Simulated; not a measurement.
## Geometry relaxation, with input and output: Sc (part 2 of 2)

Sc (P6₃/mmc, 4 atoms in the cell); DFT PBEsol, scalar-relativistic, plane waves, PAW, no spin polarisation; cutoff 420 eV, 6×6×2 k-mesh, Gaussian smearing of 0.1 eV. The structure was built on a prototype by a generator; it need not be a known phase. It belongs to a series of runs on one base structure; here: graphite type (P6_3/mmc, No. 194).

Geometry of the input (Å; fractional positions):
```
3.5759  0.0000  0.0000
-1.7879  3.0968  0.0000
0.0000  0.0000  9.7392
Sc 0.0000  0.0000  0.2500
Sc 0.0000  0.0000  0.7500
Sc 0.3333  0.6667  0.7500
Sc 0.6667  0.3333  0.2500
```

**Log, continued**
```
relax step  17: F+E_penalty+E_count = -8442.01277564 eV  Δ(F+E_penalty+E_count) = -2.247e-1 eV  max|allowed force component| = 3.932e-17 eV/Å  Δτ_max = 0.0000 Å  P = +3.595 GPa  Ω = 93.531 Å³  energy of the carried Pulay correction = -4.203e-4 eV  (6 SCF iters, dr2 threshold 4.00e-7 eV, accepted)
SCF 18 converged in 6 iterations: F = -8442.145208 eV  dr2 = 5.13e-8
relax step  18: F+E_penalty+E_count = -8442.14520771 eV  Δ(F+E_penalty+E_count) = -1.324e-1 eV  max|allowed force component| = 1.966e-17 eV/Å  Δτ_max = 0.0000 Å  P = +0.843 GPa  Ω = 100.123 Å³  energy of the carried Pulay correction = -9.608e-4 eV  (6 SCF iters, dr2 threshold 4.00e-7 eV, accepted)
SCF 19 converged in 6 iterations: F = -8442.152701 eV  dr2 = 8.28e-9
relax step  19: F+E_penalty+E_count = -8442.15270147 eV  Δ(F+E_penalty+E_count) = -7.494e-3 eV  max|allowed force component| = 1.966e-17 eV/Å  Δτ_max = 0.0000 Å  P = +0.061 GPa  Ω = 102.251 Å³  energy of the carried Pulay correction = -1.123e-3 eV  (6 SCF iters, dr2 threshold 4.00e-7 eV, accepted)
Basis set: ecut = 420 eV, 2085 PW (Γ), exchange–correlation on 72×72×64 points (8 copies of the dense FFT grid, shifted against one another)
iter 1 solved again at ethr=1.80e-7 eV; its pass at ethr=3.10e-3 eV (dr2=7.94e-5 eV) is discarded
SCF iter   1: F=—  HF=-8442.153608 eV  |F-HF|=—  |Δ(HF+E_count)|=         —  Δρ=1.05e-4  dr2=1.33e-6  ethr=1.80e-7  ⟨swp⟩=3.1  Hψ=2436  notcnv=0
preconditioner: auto → Resta (q_TF=auto, 2.371 Å⁻¹)  ε∞=44.0  [insulator: Δε(μ)=0.114 eV  Ē_g=1.939 eV  σ=0.100 eV  W_gap=0.57  n_scr=20 (ndim 8)  ℏωp=12.7 eV  f_vac=0.000  D(μ)=4.24/eV (n_scr^D=28)  ε∞_Penn≈44.0]
SCF iter   2: F=—  HF=-8442.153536 eV  |F-HF|=—  |Δ(HF+E_count)|=   7.13e-5  Δρ=5.51e-5  dr2=3.79e-7  ethr=3.03e-9  ⟨swp⟩=1.8  Hψ=455  notcnv=0
SCF iter   3: F=—  HF=-8442.153536 eV  |F-HF|=—  |Δ(HF+E_count)|=   8.77e-8  Δρ=4.05e-6  dr2=1.28e-8  ethr=8.61e-10  ⟨swp⟩=2.0  Hψ=659  notcnv=0
iter 4 did not close the SCF: its close was put off for the readings that it lacked (scf_convergence_deferred on its scf_iter line)
SCF iter   4: F=-8442.153536 eV  HF=-8442.153536 eV  |F-HF|=1.64e-11  |Δ(HF+E_count)|=  5.69e-10  Δρ=9.09e-7  dr2=5.43e-10  ethr=2.90e-11  ⟨swp⟩=1.8  Hψ=402  notcnv=0
iter 5 did not close the SCF: its close was put off for the readings that it lacked (scf_convergence_deferred on its scf_iter line)
SCF iter   5: F=-8442.153536 eV  HF=-8442.153536 eV  |F-HF|=3.64e-12  |Δ(HF+E_count)|=  6.00e-11  Δρ=2.08e-7  dr2=4.04e-11  ethr=1.23e-12  ⟨swp⟩=2.5  Hψ=649  notcnv=0
SCF iter   6: F=-8442.153536 eV  HF=-8442.153536 eV  |F-HF|=0.00e0  |Δ(HF+E_count)|=    0.00e0  Δρ=4.67e-8  dr2=3.03e-12  ethr=1.00e-12  ⟨swp⟩=1.4  Hψ=857  notcnv=0
SCF 20 converged in 6 iterations: F = -8442.153536 eV  dr2 = 3.03e-12
relax step  20: F+E_penalty+E_count = -8442.15353631 eV  Δ(F+E_penalty+E_count) = -8.348e-4 eV  max|allowed force component| = 1.330e-17 eV/Å  Δτ_max = 0.0000 Å  P = +0.062 GPa  Ω = 102.251 Å³  stress off target by 9.74e-2 GPa  SCF on the basis re-selected at this cell (its energy is not comparable with the rows above)  (6 SCF iters)
```

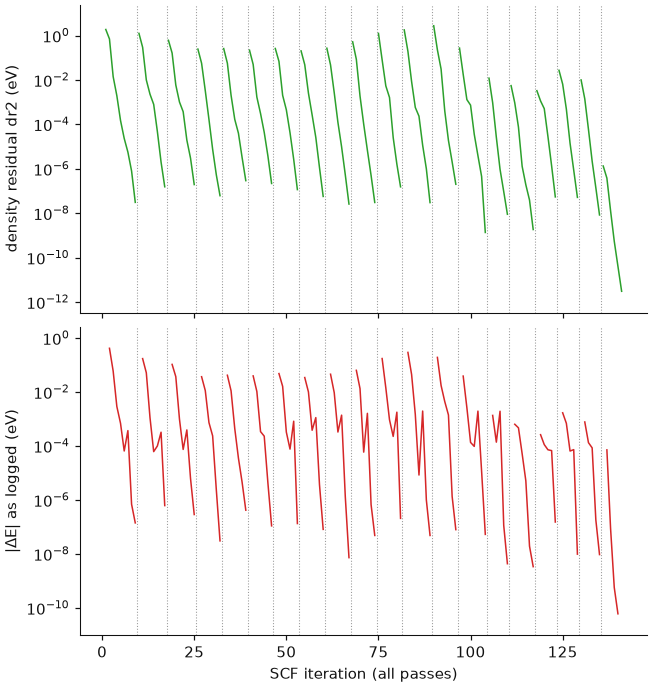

Figure 1. Convergence of the self-consistent field: density residual dr2 and size of the energy change against the SCF iteration. The dotted lines part the SCF passes of the relaxation: geometry steps, rejected trials and re-solves on a re-selected basis. The 20 passes take 6 to 9 iterations each, 141 in all.

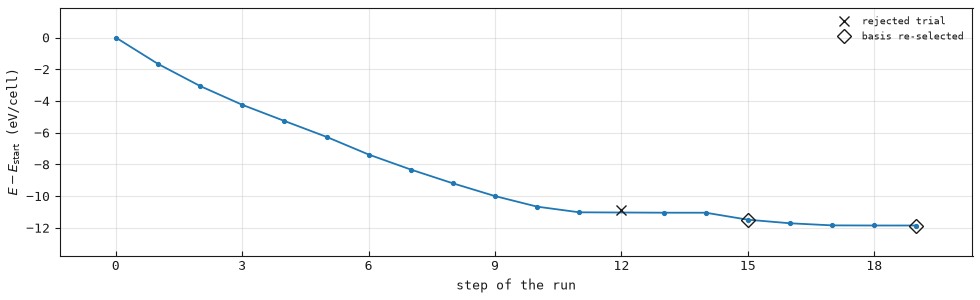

Figure 2. Progress of the relaxation, step by step (the first geometry is step 0 here and step 1 in the log).

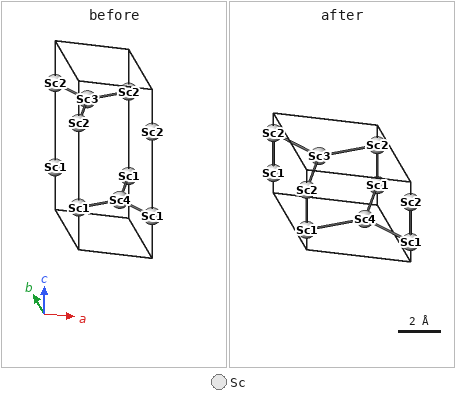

Figure 3. Before (left) and after (right) the relaxation, at one scale (ball-and-stick view of the cell of the calculation, seen at an oblique angle). The atoms keep their places relative to the cell (all moves are under 0.005 Å). Cell: a = b 3.576 → 5.062 Å (+41.5 %), c 9.739 → 4.608 Å (−52.7 %). Volume −5.2 %. Among the contacts that change: Sc1–Sc2 4.870 → 2.304 Å, Sc1–Sc4 2.065 → 2.922 Å. New near contacts form: Sc1–Sc2 (4.87 → 2.30 Å). The space group stays P6_3/mmc (No. 194). Over 17 geometry steps the energy falls by 11.846 eV per cell of the calculation. All forces vanish by symmetry, so only the cell relaxes. Pressure: 14.77 GPa at the start and 0.06 GPa at the end. The line search rejected the trial step at point 12 (counted from 0) and went back. The energy change given includes the shifts at the re-selections in mid-walk, which come without any move. A last SCF at the same geometry on a re-selected plane-wave basis shifts the energy by −0.8 meV per cell of the calculation. (Atoms are counted from 1 in the order of the input.)

```
basis re-selected at this cell: Δ(F+E_penalty+E_count) = -8.348e-4 eV, ΔP = +0.000 GPa vs the last step (what re-selecting the basis moved, of the pressure what is left beyond the Pulay correction that the steps carried, after the strain that the cell walked since its last selection, with what the two solves' SCF thresholds leave and, on support functions, any second-order correction that the steps lacked; it is no measure of the basis error at this ecutwfc). The dense FFT grid was sized anew with the basis: this SCF ran on 36×36×32 points, the steps before it on 32×32×32, so part of this shift can come from that change (see relax.cell in the input reference). This SCF's stress stands 9.74e-2 GPa from its target on what of the cell is left free (relax.cell.stress_tol is 4.00e-1 GPa) and its largest allowed force component is 1.33e-17 eV/Å (relax.f_tol is 4.00e-2 eV/Å): within both
SCF converged after 6 iterations
Free energy (F): -8442.153536 eV
Harris-Foulkes:  -8442.153536 eV  (|F-HF|=0.00e0)
Internal energy: -8442.132340 eV  (E = F + TS)
E sigma→0 (E₀):  -8442.142938 eV
Entropy (-TS):   -0.021197 eV (-5.299 meV/atom)
Fermi energy:    8.471493 eV
--- Per-component energies (eV) ---
  E_band       = -697.583824
  E_kinetic    = 1049.325310
  E_local      = -3788.155846  (includes V_loc(G=0)·N_el)
  E_nonlocal   = 347.252121
  E_hartree    = 1339.211083
  E_xc         = -412.628918
  E_vxc        = -513.342629  (∫ρ·V_xc dr)
  E_paw        = -3732.661959  (= ΣΔE_a)
  E_vpaw       = -471.084979  (= ΣTr[D̂ρ^β])
  E_aug_tail   = 0.000038  (compensation charges beyond the density's cutoff)
  E_ewald      = -3244.990267
  E_core_change = 0.516100  (= ΣΔE_core)
  E_smearing   = -0.021197  (= −TS)
  E_closure    = 0.000000  (closes the sum)
  Σ components = -8442.153536   (vs F -8442.153536, Δ=0.00e0)
--- Forces (eV/Å), atoms counted from 1 ---
  atom   1  Sc    -0.00000000     0.00000000     0.00000000
  atom   2  Sc     0.00000000    -0.00000000     0.00000000
  atom   3  Sc    -0.00000000     0.00000000     0.00000000
  atom   4  Sc     0.00000000    -0.00000000     0.00000000
  max |Σ_I F_I| component: 2.31e-18 eV/Å
--- Stress (GPa, compression-positive) ---
        0.097392      -0.000000       0.000000
       -0.000000       0.097392       0.000000
        0.000000       0.000000      -0.009764
  P = ⅓ Tr σ = 0.0617 GPa (0.617 kbar)
--- Band table (eV; the first three rows and the last of 14) ---
  k-point 0: bands = ["-41.1968", "-41.1845", "-40.0888", "-39.3452", "-20.2369", "-19.9681", "-19.9681", "-19.9515", "-19.9515", "-19.8276", "-19.7905", "-18.8155", "-18.8155", "-18.3124", "-18.3124", "-16.7954", "3.8764", "7.8006", "7.8006", "8.0242", "8.2588", "8.5179", "8.5179", "8.7483", "8.7483", "9.5763", "9.5763"]
  k-point 1: bands = ["-41.1903", "-41.1903", "-39.7325", "-39.7325", "-19.9572", "-19.9572", "-19.9572", "-19.9572", "-19.8226", "-19.8226", "-18.6125", "-18.6125", "-18.5730", "-18.5730", "-18.5730", "-18.5730", "5.6788", "5.6788", "8.1429", "8.1429", "8.1429", "8.1429", "9.5388", "9.5388", "9.5388", "9.5388", "10.4708"]
  k-point 2: bands = ["-41.1955", "-41.1849", "-40.0896", "-39.3456", "-20.2337", "-19.9828", "-19.9732", "-19.9415", "-19.9361", "-19.8279", "-19.7935", "-18.8242", "-18.8119", "-18.3158", "-18.3104", "-16.7954", "4.1386", "7.6577", "7.6946", "7.9441", "8.1721", "8.3528", "8.5146", "8.5203", "8.9662", "9.8222", "9.8235"]
  k-point 13: bands = ["-41.1884", "-41.1884", "-39.7350", "-39.7350", "-19.9799", "-19.9799", "-19.9317", "-19.9317", "-19.8132", "-19.8132", "-18.6144", "-18.6144", "-18.6023", "-18.6023", "-18.5560", "-18.5560", "7.1598", "7.1598", "7.5088", "7.5088", "7.6881", "7.6881", "8.9913", "8.9913", "9.6665", "9.6665", "9.8070"]
--- Relaxed structure (18 steps of the walk, 17 accepted, 2 SCFs on fresh bases) ---
  F+E_penalty+E_count = -8442.15353631 eV   max|allowed force component| = 1.330e-17 eV/Å   (the final SCF, on the basis selected at the relaxed cell)
  cell:  # Å, volume = 102.2509 Å³
    - [5.061621036811916, 4.0861724042557785e-11, 0.0]
    - [-2.530810518441345, 4.383492402188417, 0.0]
    - [0.0, 0.0, 4.608477137796941]
  atoms:
    - { symbol: Sc, position: [6.254979020205199e-34, -8.926970810887405e-34, 0.24999999999999997] }
    - { symbol: Sc, position: [-4.817900589759393e-34, 1.2373377539002512e-33, 0.7499999999999999] }
    - { symbol: Sc, position: [0.3333333333333333, 0.6666666666666669, 0.7499999999999999] }
    - { symbol: Sc, position: [0.6666666666666667, 0.3333333333333333, 0.24999999999999997] }
```

Time and hardware: the PBEsol cell relaxation behind this (4 atoms in its input) needed 34 s on one thread (processor not recorded). The program was a development build.
